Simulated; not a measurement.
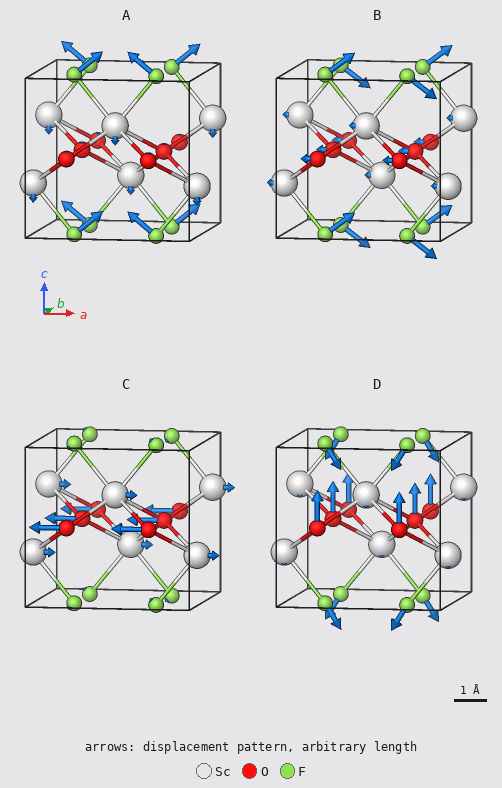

Four optical modes of solid ScOF (a generated structure) at the zone centre, in no order. The blue arrows give the relative displacements of the atoms. A ball-and-stick model of the conventional cell (2 times the calculation's cell), seen slightly off an axis. Lengths and directions refer to the drawn axes.

Theory: DFT PBE, scalar-relativistic, plane waves, PAW. Settings: plane-wave cutoff 420 eV; k-point mesh 6 × 6 × 6; occupations fixed; no spin polarisation.

Frequencies are those without the non-analytic (LO–TO) term.

### Order them from the lowest to the highest frequency (imaginary ones first).

B (78 cm⁻¹), A (253 cm⁻¹), C (334 cm⁻¹), D (522 cm⁻¹). B, B₃u: It mainly bends the O–Sc, F–Sc bonds; the kinetic energy is shared as F 83 %, Sc 9 %, O 8 %. A, B₁u: It mainly bends the O–Sc, F–Sc bonds; the kinetic energy is shared as F 83 %, Sc 17 %. C, B₃u: The kinetic energy is shared as O 70 %, Sc 29 %, F 1 %. D, B₁u: The kinetic energy is shared as O 57 %, F 42 %, Sc 1 %.

Timing: the PBE phonon run behind this took 2.6 min on 4 threads of AMD EPYC 7R43 (Zen 3), with a peak memory of 1.4 GiB. Command: `dft run input.yaml --threads 4 --pin off --max-ram 8192MiB --backend cpu --events-out ev --progress --plain --runs-dir out`. The host was shared, so the time is rough. The program was a development build.
